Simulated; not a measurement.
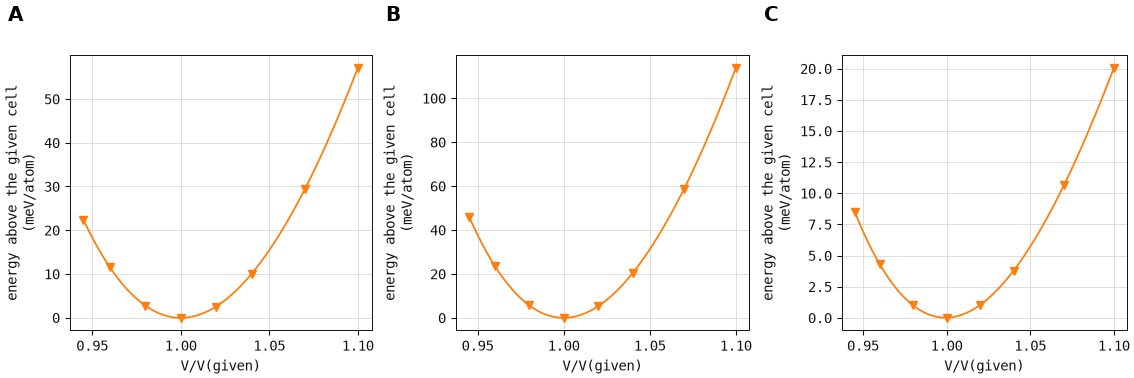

Each panel shows the energy above the given cell against V/V(given) for one of these solids: AcBr₃, P6_3/m (No. 176), 34.7 Å³/atom; BaThO₃, Pm-3m (No. 221), 19.4 Å³/atom; ThIr₅, P6/mmm (No. 191), 17.9 Å³/atom.

Computed with an electronic-structure code: plane-wave density functional theory, PAW datasets, Gaussian smearing 0.05 eV: equation of state, the given cell scaled in volume with shape and atoms relaxed at each volume (as far as symmetry leaves them free); third-order Birch-Murnaghan fit. Level: PBE, no spin polarisation.

Match the panels to the solids.

Answer. A is BaThO₃ (energy above the given cell from 0.00 meV/atom to 57.12 meV/atom, V0 19.38 Å³/atom, B0 111 GPa); B is ThIr₅ (energy above the given cell from 0 meV/atom to 114 meV/atom, V0 17.9 Å³/atom, B0 245 GPa); C is AcBr₃ (energy above the given cell from 0.00 meV/atom to 20.04 meV/atom, V0 34.72 Å³/atom, B0 23.2 GPa).

Timing: 24 of the runs behind this (inputs of 5 to 8 atoms) took 0.39 to 59 s of wall time each (median 16 s), on 4 threads of various AMD EPYC and Arm Neoverse processors. The hosts were shared with other jobs. The program was a development build.
